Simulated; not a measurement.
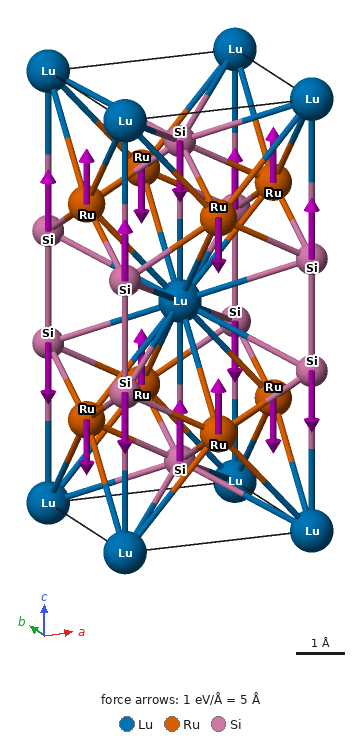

A changed version of a crystal of LuSi$_{2}$Ru$_{2}$ (built on the ThCr2Si2 type), with the computed forces as purple arrows. Besides, the cell is strained by +3.0 % along a and none across it (volume +3.0 %). Style: ball-and-stick. Shown: the conventional cell (2 times the calculation's cell), slightly off an axis. Lengths and directions refer to the drawn axes.

Method: DFT PBE, scalar-relativistic, plane waves, PAW. (plane-wave cutoff 420 eV; k-point mesh 10 × 10 × 10; occupations gaussian; smearing width 0.05 eV; no spin polarisation)

Describe the distortion and the response.

Answer. The atoms keep their fractional coordinates. No relaxation follows. Some distances before and after: Ru–Si 2.370 → 2.370 to 2.425 Å, Lu–Ru 3.152 → 3.152 to 3.194 Å, Lu–Si 3.187 → 3.228 Å. The space group (tolerance 0.01 Å) goes from I4/mmm (No. 139) to Immm (No. 71). It costs 13.8 meV per atom. Pressure: 0.0 GPa before, −4.9 GPa after. The principal stresses (compression positive) are −2.9 GPa along c, −3.1 GPa along b, −8.6 GPa along a. The largest forces, 0.27 eV/Å, act on 2 Si atoms of the calculation's cell. Both are metals.

Wall times with 5 atoms in the input: PBE single point, 9 s; PBE cell relaxation, 57 s. They ran on 4 threads of Arm Neoverse V2. The times give a sense of scale, and aren't a controlled comparison. The hosts were shared with other jobs. The program was a development build.
